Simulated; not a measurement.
System: Al₂O₃, space group R-3c (No. 167) (cell built by us, not taken from a database).

Input of the run:
```
crystal:
  lattice:
    - [2.3869362333, 1.3780982768, 4.3382751938]
    - [-2.3869362333, 1.3780982768, 4.3382751938]
    - [0.0, -2.7561965537, 4.3382751938]
  atoms:
    - { symbol: Al, position: [0.8520790907, 0.8520790907, 0.8520790907] }
    - { symbol: Al, position: [0.3520790907, 0.3520790907, 0.3520790907] }
    - { symbol: Al, position: [0.1479209093, 0.1479209093, 0.1479209093] }
    - { symbol: Al, position: [0.6479209093, 0.6479209093, 0.6479209093] }
    - { symbol: O, position: [0.4441400853, 0.0558599147, 0.75] }
    - { symbol: O, position: [0.0558599147, 0.75, 0.4441400853] }
    - { symbol: O, position: [0.5558599147, 0.9441400853, 0.25] }
    - { symbol: O, position: [0.25, 0.5558599147, 0.9441400853] }
    - { symbol: O, position: [0.9441400853, 0.25, 0.5558599147] }
    - { symbol: O, position: [0.75, 0.4441400853, 0.0558599147] }
kpoints:
  mp_grid: { grid: [6, 6, 6] }
hamiltonian:
  xc: pbesol
scf:
  occupations: { method: fixed }
phonons:
  method: dfpt
  dielectric: true
  qpoints: [[0, 0, 0]]
  rigid_motions: translations
```

Command:
```bash
dft run input.yaml --threads 4 --pin off --max-ram 7372MiB --backend cpu --events-out ev --progress --plain --runs-dir out
```

Calculation: perturbation theory at the zone centre of a relaxed insulator, optical modes (intensities summed over a level), dielectric tensors and Born charges, a negative frequency is imaginary, spin-unpolarised plane waves. Level: PBEsol.

- periodic directions: 3
- potentials: PAW
- wave cutoff: 420 eV
- k mesh: 6×6×6

Describe the result: the infrared spectrum of the zone-centre phonons.

The strongest infrared line is at 556.4 cm⁻¹, followed by 383.4 (48 % of it), 425.0 (48 % of it) and 567.4 (31 % of it).

| frequency (cm⁻¹) | degeneracy | infrared ((debye/Å)²/amu) |
| --- | --- | --- |
| 297.5 | 1 | 0 |
| 363.7 | 2 | 0 |
| 376.6 | 2 | 2.77 |
| 383.4 | 1 | 38.8 |
| 405.4 | 1 | 0 |
| 420.4 | 2 | 0 |
| 425.0 | 2 | 38.7 |
| 433.5 | 2 | 0 |
| 514.1 | 1 | 0 |
| 556.4 | 2 | 81.2 |
| 561.9 | 2 | 0 |
| 567.4 | 1 | 25.4 |
| 589.1 | 1 | 0 |
| 613.9 | 2 | 7.17 |
| 624.3 | 1 | 0 |
| 674.0 | 1 | 0 |
| 729.1 | 2 | 0 |
| 730.7 | 1 | 0 |

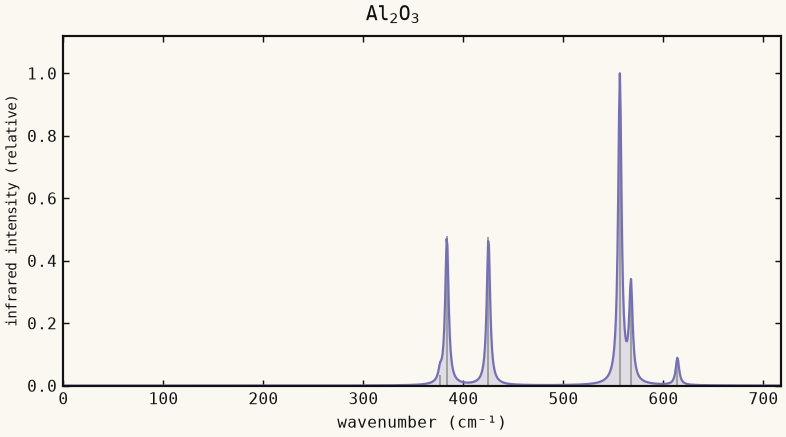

Lines are broadened by Lorentzians of 4.1 cm⁻¹ full width; the spectrum is scaled to its strongest line. These are zero-field (TO) frequencies; inactive modes don't show.

Timing: the PBEsol phonon run behind this took 96 s (wall time) on 4 threads of Arm Neoverse V1, with a peak memory of 1.5 GiB. The host was shared, and the program was a development build.
